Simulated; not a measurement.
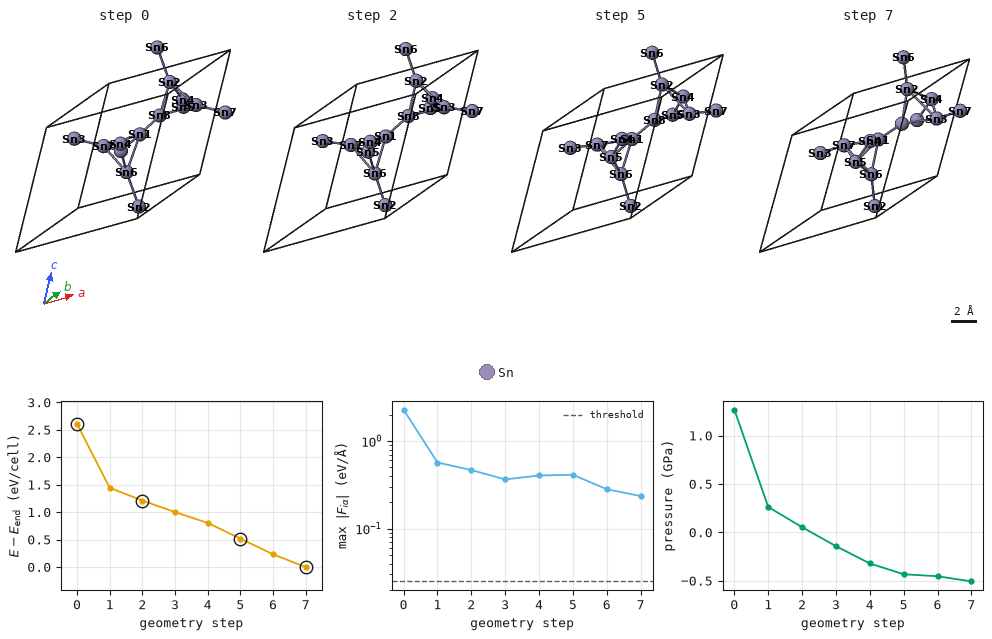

Frames of a relaxation of a crystal of Sn (a generated structure, set up in P1) (coarse preliminary run), marked on the history of the run. The picture is a ball-and-stick view of the cell of the calculation, reduced to other axes, seen from a free direction. Lengths and directions refer to the drawn axes.

All numbers below come from DFT PBE, scalar-relativistic, plane waves, PAW. Settings: plane-wave cutoff 420 eV; k-point mesh 4 × 4 × 4; occupations gaussian; smearing width 0.2 eV; no spin polarisation; cell and atoms relaxed; force threshold 0.025 eV/Å; at most 60 steps.

**Describe the path.**

The run was cut off at its time limit before it had confirmed the relaxation, so the last structure need not be the relaxed one. The atom that moves furthest relative to the cell is Sn4 (0.92 Å along [3 1 2]). The volume changes by −10.6 %, with a 10.351 → 9.937 Å (−4.0 %), b 10.384 → 10.363 Å (−0.2 %), c 10.483 → 9.907 Å (−5.5 %), α 60.7° → 61.4°, β 61.1° → 58.5°, γ 61.4° → 61.9°. Some distances before and after: Sn2–Sn3 2.875 → 3.429 Å, Sn1–Sn8 2.427 → 2.926 Å, Sn1–Sn5 3.086 → 3.480 Å, Sn1–Sn6 3.286 → 2.893 Å. Among the angles between lasting bonds that change: Sn2–Sn4–Sn5 151.3° → 111.3°, Sn3–Sn4–Sn5 149.1° → 110.1°, Sn3–Sn7–Sn6 139.0° → 109.4°. The space group stays P1 (No. 1). Over 7 geometry steps the energy falls by 2.607 eV per cell of the calculation. The largest force component goes from 2.3 to 0.24 eV/Å. Pressure: 1.27 GPa at the start and −0.51 GPa at the end. The run took 9.7 min on 1 thread of AMD EPYC 9R45 96-Core Processor (Zen 5) (shared host), peak memory 1.9 GiB. From step 0 to 2: Sn atoms move most (0.24 Å), volume +1.4 %, energy −1.394 eV per cell of the calculation. From step 2 to 5: Sn4 moves most (0.57 Å), volume −4.0 %, energy −0.694 eV per cell of the calculation. From step 5 to 7: Sn2 moves most (0.39 Å), volume −8.2 %, energy −0.519 eV per cell of the calculation.
